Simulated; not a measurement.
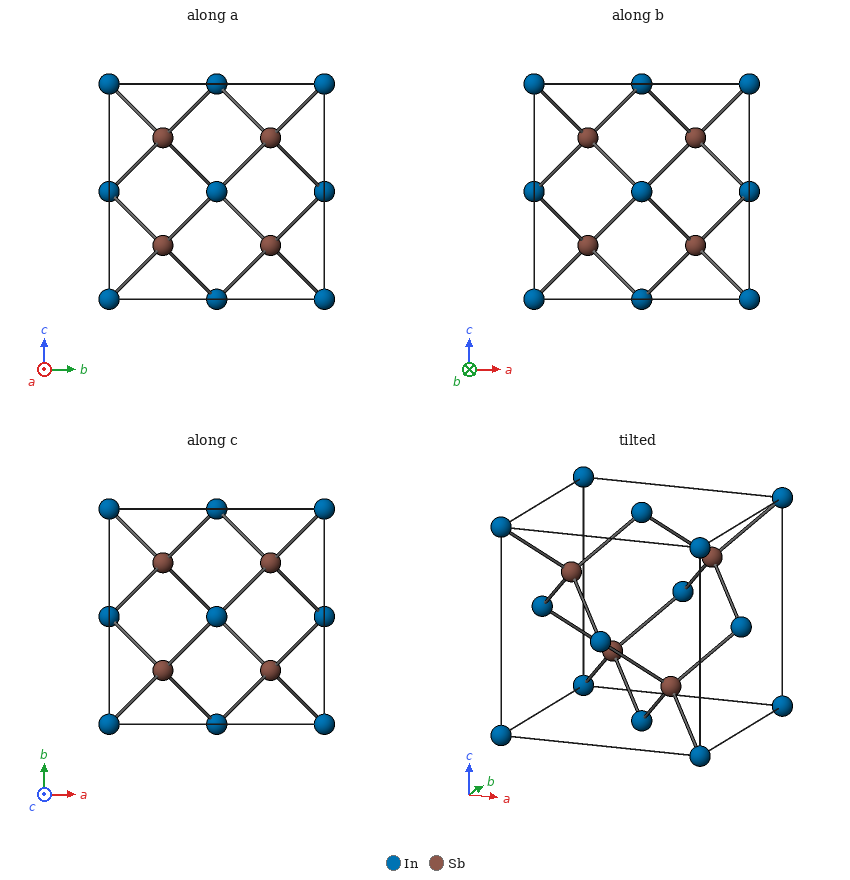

The figure gives a ball-and-stick picture of the atoms, viewed along the a axis, along the b axis, along the c axis and slightly off an axis. The conventional unit cell is outlined; an atom on or near a face, edge or corner is repeated at each equivalent position.

Lattice parameters: a = 6.6528 Å, b = 6.6528 Å, c = 6.6528 Å, α = 90.000°, β = 90.000°, γ = 90.000°.

Question: Set out the cell and atoms as a CIF in P1 with every atom of the cell.

Answer:
```cif
data_structure
_symmetry_space_group_name_H-M 'P 1'
_symmetry_Int_Tables_number 1
_cell_length_a 6.6528
_cell_length_b 6.6528
_cell_length_c 6.6528
_cell_angle_alpha 90.000
_cell_angle_beta 90.000
_cell_angle_gamma 90.000
_cell_volume 294.45
loop_
_atom_site_label
_atom_site_type_symbol
_atom_site_fract_x
_atom_site_fract_y
_atom_site_fract_z
_atom_site_occupancy
In1 In 0.0000 0.0000 0.0000 1
Sb1 Sb 0.2500 0.2500 0.7500 1
In2 In 0.0000 0.5000 0.5000 1
Sb2 Sb 0.2500 0.7500 0.2500 1
In3 In 0.5000 0.0000 0.5000 1
Sb3 Sb 0.7500 0.2500 0.2500 1
In4 In 0.5000 0.5000 0.0000 1
Sb4 Sb 0.7500 0.7500 0.7500 1
```

Origin of the cell: a structure type filled with these elements by a generator (whether the compound takes this form wasn't checked). The cell was then strained or its atoms displaced on purpose. A calculation with the program used it as input.

The HSE06 single point behind this (2 atoms in its input) took 11 s (wall time) on 4 threads (processor not recorded). Command: `dft run input.yaml --threads 4 --pin off --max-ram 3686MiB --backend cpu --events-out ev --progress --plain --runs-dir out`. The program was a development build.
